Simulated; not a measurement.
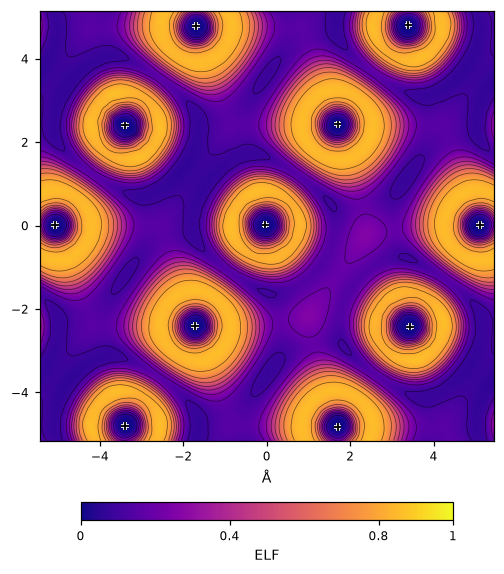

The ELF on a plane through atoms (crosses mark nuclei in the plane).

Computed with DFT PBE, scalar-relativistic, plane waves, PAW.

Candidates:
A. LaFeO3, a = 6.69 Å, b = 6.69 Å, c = 6.69 Å, α = 109.47°, β = 109.47°, γ = 109.47°. Space group Pm-3m; a generated structure, not necessarily the stable one; built by placing these elements on a known structure type; spin-polarised.
B. La17S15 (cell with a defect), a = 10.19 Å, b = 10.19 Å, c = 10.19 Å, α = 109.47°, β = 109.47°, γ = 109.47°. Built by placing these elements on a known structure type; computed without spin polarisation.
C. LaCu2, a = 4.32 Å, b = 4.32 Å, c = 3.89 Å, α = 90.00°, β = 90.00°, γ = 120.00°. Space group P6/mmm; a generated structure, not necessarily the stable one; built by placing these elements on a known structure type; computed without spin polarisation.

Which candidate gave the map?

Answer. Candidate B: La17S15 on the (010) plane of the calculation cell, which holds La and S. La–S (2.92 Å): the ELF peaks at about 0.85 in the valence shell of S, 0.8 Å from its nucleus, and drops to about 0.15 between the two atoms; no shared electron pair shows on this line.

Time and hardware: 3 timed runs behind this (inputs of 3 to 32 atoms) took 3.5 to 47 s of wall time each, on 8 threads of various AMD EPYC and Intel Xeon processors. The hosts were shared, and the program was a development build.
